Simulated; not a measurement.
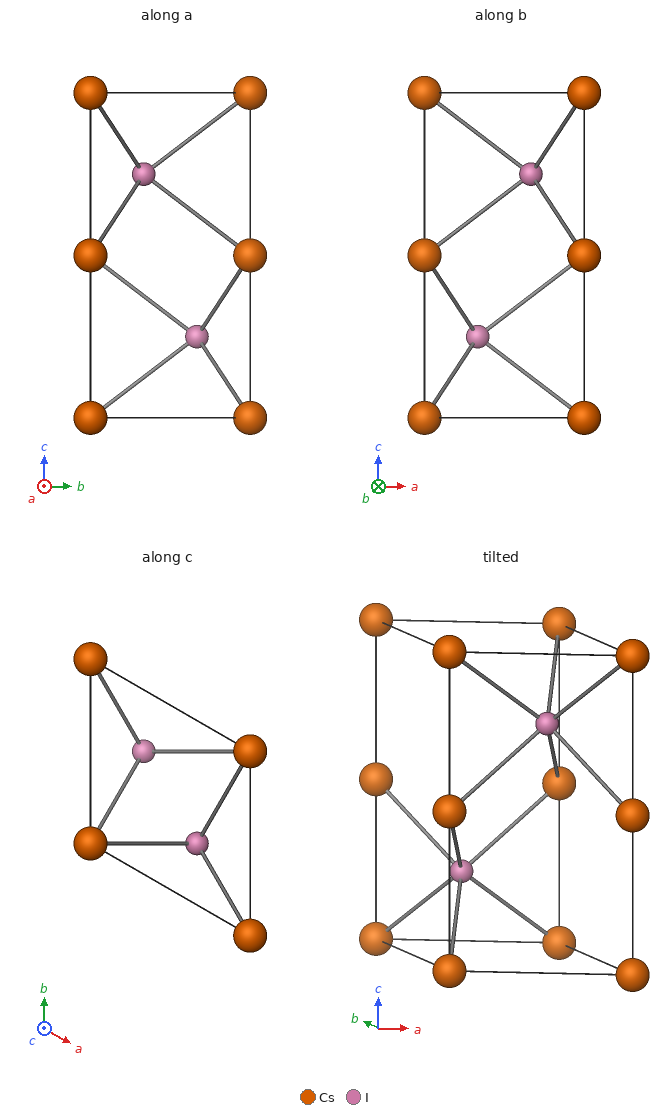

A ball-and-stick rendering, viewed along the a axis, along the b axis, along the c axis and slightly off an axis. The frame is the conventional unit cell; atoms at its boundary are shown with their periodic copies.

Lattice parameters: a = 5.0751 Å, b = 5.0751 Å, c = 8.9461 Å, α = 90.000°, β = 90.000°, γ = 120.000°.

**Set out the cell and atoms as a CIF in P1 with every atom of the cell.**

```cif
data_structure
_symmetry_space_group_name_H-M 'P 1'
_symmetry_Int_Tables_number 1
_cell_length_a 5.0751
_cell_length_b 5.0751
_cell_length_c 8.9461
_cell_angle_alpha 90.000
_cell_angle_beta 90.000
_cell_angle_gamma 120.000
_cell_volume 199.55
loop_
_atom_site_label
_atom_site_type_symbol
_atom_site_fract_x
_atom_site_fract_y
_atom_site_fract_z
_atom_site_occupancy
Cs1 Cs 0.0000 0.0000 0.0000 1
Cs2 Cs 0.0000 0.0000 0.5000 1
I1 I 0.3333 0.6667 0.2500 1
I2 I 0.6667 0.3333 0.7500 1
```

The cell started as a structure type filled with these elements by a generator (whether the compound takes this form wasn't checked). The cell was then strained or its atoms displaced on purpose. It went into a calculation with the program.

Timing: the r2SCAN single point behind this (4 atoms in its input) took 32 s of wall time on 4 threads (processor not recorded). Launch command: `dft run input.yaml --threads 4 --pin off --max-ram 3686MiB --backend cpu --events-out ev --progress --plain --runs-dir out`. The program was a development build.
